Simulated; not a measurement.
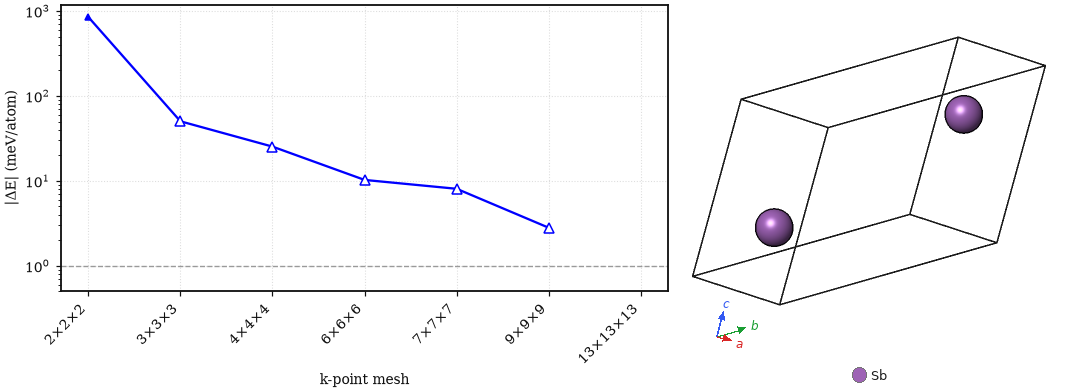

Beside the plot: the structure.

One cell, run at 7 values of the k-point mesh.
Sb (R-3m, 2 atoms in the cell); DFT, r2SCAN, plane waves (500 eV) with PAW, scalar-relativistic; Fermi–Dirac smearing of 0.1 eV.
ΔE is the free energy less its value at the densest setting, 13×13×13.
Dashed lines or grey bands mark the tolerance: 1 meV/atom.
On logarithmic panels, open markers lie below the reference value and filled ones above.

From which setting is the free energy converged to 1 meV/atom?

The free energy at the last setting but one, 9×9×9, is still more than 1 meV/atom from the densest setting's value, so the scan doesn't show it converged. It is off by 850 meV/atom at 2×2×2, 10 meV/atom at 6×6×6 and 2.8 meV/atom at 9×9×9.

Run times: 7 timed runs behind this (inputs of 2 atoms) took 2.7 to 34 s of wall time each (median 6.5 s), on 2 threads of Arm Neoverse N1. The hosts were shared, and the program was a development build.
